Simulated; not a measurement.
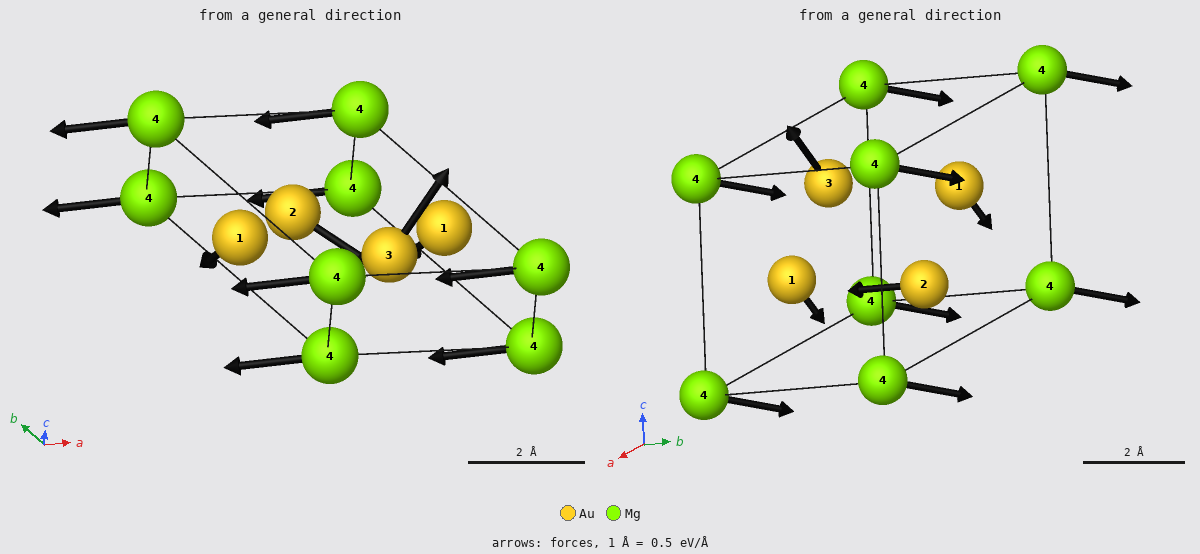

Drawn in the spheres-only manner and seen from two general directions. The box is the cell (the run's own, in a reduced setting); atoms on or close to its faces, edges and corners are drawn wherever they repeat. The arrows are the computed forces on the atoms.

System: MgAu₃. All computed values are from the program, DFT, PAW plane waves, PBE. Settings: plane waves to 420 eV, k-points about 0.36 Å⁻¹ apart, Methfessel-Paxton smearing of 0.025 eV, no spin polarisation.

Question: Would an optimiser stop at this geometry?

Answer: No. The atoms still feel forces of up to about 0.72 eV/Å, far above a usual threshold of 0.01 to 0.03 eV/Å.

Question: Mean force by element?

Answer: Mean magnitudes: about Mg 0.71 eV/Å, Au 0.56 eV/Å.

Note that this is a generated cell, made by substituting some atoms of a known structure, with the atoms shaken, and that it hasn't been relaxed. It was run through an electronic-structure code as a DFT input.

Timing: the run behind this (4 atoms in its input) needed 42 s of wall time on 2 threads (processor not recorded). The program was a development build.
